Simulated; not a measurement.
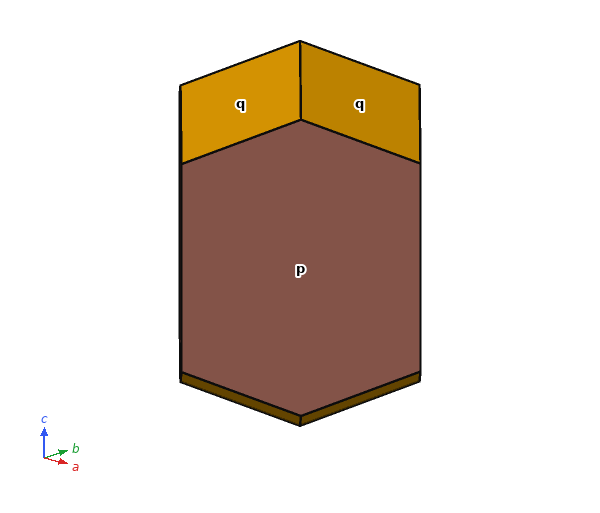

The shape was computed with the Donnay–Harker form of the Bravais–Friedel law: planes with larger spacing d grow more slowly and so show as larger faces; centring, glide planes and screw axes halve or divide d. Faces of one form share a colour. Cell of Te2Mo: space group P4_2/mnm (No. 136), a = 6.642 Å, b = 6.642 Å, c = 3.627 Å, α = 90.00°, β = 90.00°, γ = 90.00°. The structure is a calculation's input; it may be strained or unrelaxed. It was generated, so it need not be a known form of this composition. Forms under 0.4 % of the area are left out.

Q: Index the forms that can be seen.

A: brown (p): {110} (d = 4.70 Å, 66 % of the area); yellow (q): {101} (d = 3.18 Å, 34 % of the area).

Run time: the PBE single point behind this (6 atoms in its input) took 6.4 s on 4 threads of Arm Neoverse N1, with a peak memory of 0.58 GiB. The host was shared with other jobs. The program was a development build.
